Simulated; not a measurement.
MoIr3 (P6_3/mmc, No. 194): the geometry relaxed with DFT, PAW plane waves, pbe; the starting structure was generated, so it need not be a known form of this composition.

```yaml
crystal:
  lattice:
    - [5.53679, 0.00000, 0.00000]
    - [-2.76839, 4.79500, 0.00000]
    - [0.00000, 0.00000, 4.41438]
  atoms:
    - { symbol: Mo, position: [0.33333, 0.66667, 0.75000] }
    - { symbol: Mo, position: [0.66667, 0.33333, 0.25000] }
    - { symbol: Ir, position: [0.83358, 0.66715, 0.75000] }
    - { symbol: Ir, position: [0.16642, 0.83358, 0.25000] }
    - { symbol: Ir, position: [0.33285, 0.16642, 0.75000] }
    - { symbol: Ir, position: [0.16642, 0.33285, 0.25000] }
    - { symbol: Ir, position: [0.83358, 0.16642, 0.75000] }
    - { symbol: Ir, position: [0.66715, 0.83358, 0.25000] }
```

What will a dark-field STEM-like image along [201] show? Simulation: incoherent imaging, intensity Z^1.8 per atom, probe width 0.67 Å, thin sample. The probe carries 25 % of its weight in a tail 2.5 times as wide. The display is stretched by a gamma of 0.65; percentages refer to the linear signal. Shot noise was added.

Answer. The columns repeat on a centred rectangular net of 2.05 × 9.59 Å (plane group c2mm). The brightest columns hold 1 Ir per repeat. The Mo columns make no clear peak of their own: they are too faint or too near a brighter column. The shortest distance between visible columns is 0.95 Å in projection (between Ir columns). Along the beam the structure repeats every 11.92 Å (by the cell; the image doesn't show it).

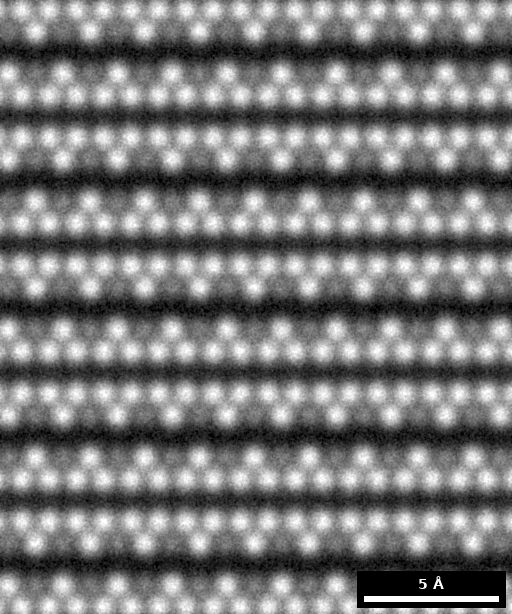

The simulated image.

The run behind this (8 atoms in its input) took 76 s (wall time) on 2 threads of Intel Xeon Platinum 8375C (Ice Lake). The command was `dft run input.yaml --threads 2 --pin off --max-ram 3584MiB --backend cpu --events-out ev --progress --plain --runs-dir out`. The host was shared, so the time is rough. The program was a development build.
